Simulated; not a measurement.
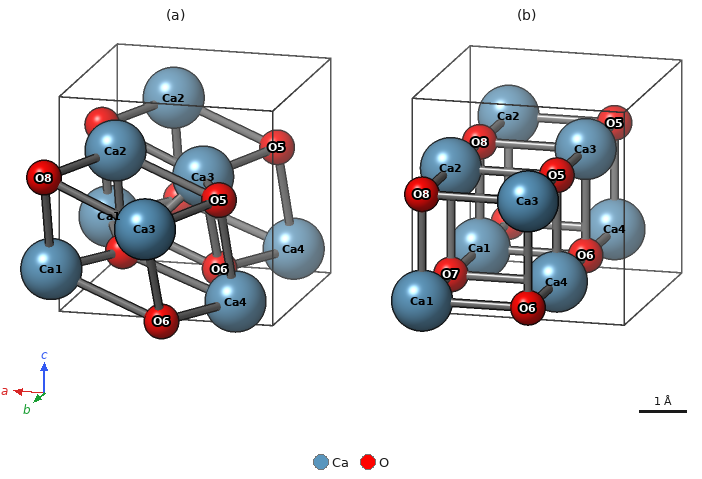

The structure of crystalline CaO (built on the FeSi-198 type type) before (left) and after (right) a relaxation, at one scale.

The picture is a ball-and-stick view of the cell of the calculation, repeated 1 × 2 × 1 with one cell outlined, seen from a free direction.

All numbers below come from DFT, PBEsol, plane waves, PAW. Settings: plane-wave cutoff 420 eV; k-point mesh 4 × 4 × 4; occupations fermi dirac; smearing width 0.03 eV; no spin polarisation; cell and atoms relaxed; force threshold 0.01 eV/Å; at most 120 steps.

### Summarise the run.

The largest moves relative to the cell, 0.93 Å, are those of Ca1, Ca2, Ca3 and Ca4. Ca1 goes along [−1 1 −1]. By element the largest moves are Ca 0.93 Å, O 0.75 Å. Cell: a = b = c 4.807 → 4.767 Å (−0.8 %). Volume −2.5 %. Some distances before and after: Ca1–O5 2.461 → 4.128 Å, Ca1–Ca2 4.375 → 3.371 Å, Ca1–Ca2 (another image) 2.948 → 3.371 Å, Ca1–O6 2.696 → 2.383 Å. Near contacts open: Ca1–O5 (2.46 → 4.13 Å), Ca2–O6 (2.46 → 4.13 Å), Ca3–O7 (2.46 → 4.13 Å), Ca4–O8 (2.46 → 4.13 Å). Bond angles that change, for instance: O5–Ca2–O5 135.2° → 180.0°, Ca1–O7–Ca1 135.2° → 180.0°, Ca1–O7–Ca2 114.6° → 90.0°. The space group (tolerance 0.01 Å) goes from P2_13 (No. 198) to Fm-3m (No. 225). Over 7 accepted moves (9 points after the start) the energy falls by 888 meV per atom. Largest force component: 0.69 eV/Å at the start, 0.0005 eV/Å at the end. Pressure: −8.64 GPa at the start and 0.00 GPa at the end. At 2 points the geometry stayed and the basis and grid were re-selected for the new cell (energy shift of 0.8 meV per atom at most each time). Cost: 14 s on 2 threads of AMD EPYC 7R13 Processor (Zen 3) (shared host), peak memory 0.49 GiB.
